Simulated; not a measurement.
Co (Pm-3m, No. 221): coordinates from a relaxation with DFT, PBE, plane waves (420 eV) with PAW, scalar-relativistic; the starting structure was generated, so it need not be a known form of this composition.

```cif
data_structure
_symmetry_space_group_name_H-M 'Pm-3m'
_symmetry_Int_Tables_number 221
_cell_length_a 2.2821
_cell_length_b 2.2821
_cell_length_c 2.2821
_cell_angle_alpha 90.000
_cell_angle_beta 90.000
_cell_angle_gamma 90.000
_cell_volume 11.89
loop_
_atom_site_label
_atom_site_type_symbol
_atom_site_symmetry_multiplicity
_atom_site_Wyckoff_symbol
_atom_site_fract_x
_atom_site_fract_y
_atom_site_fract_z
_atom_site_occupancy
Co1 Co 1 a 0.00000 0.00000 0.00000 1
```

What will a Z-contrast image along [110] show? The image is simulated as a sum over atoms of Z^1.6, blurred by a 1.04 Å probe (no channelling). The probe carries 25 % of its weight in a tail 2.5 times as wide. The display is stretched by a gamma of 0.65; percentages refer to the linear signal. Shot noise was added.

The columns repeat on a rectangular net of 1.61 × 2.28 Å (plane group p2mm). All columns are alike (Co). The shortest distance between visible columns is 1.61 Å in projection. Along the beam the structure repeats every 3.23 Å (by the cell; the image doesn't show it).

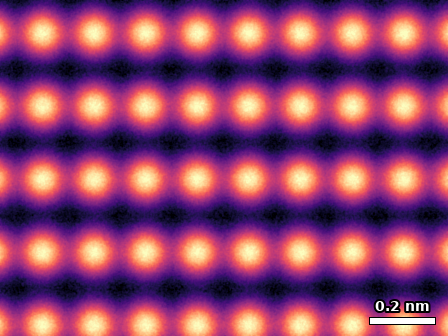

The simulated image.

Cost: the PBE relaxation behind this (2 atoms in its input) took 24 s on one thread (processor not recorded). The program was a development build.
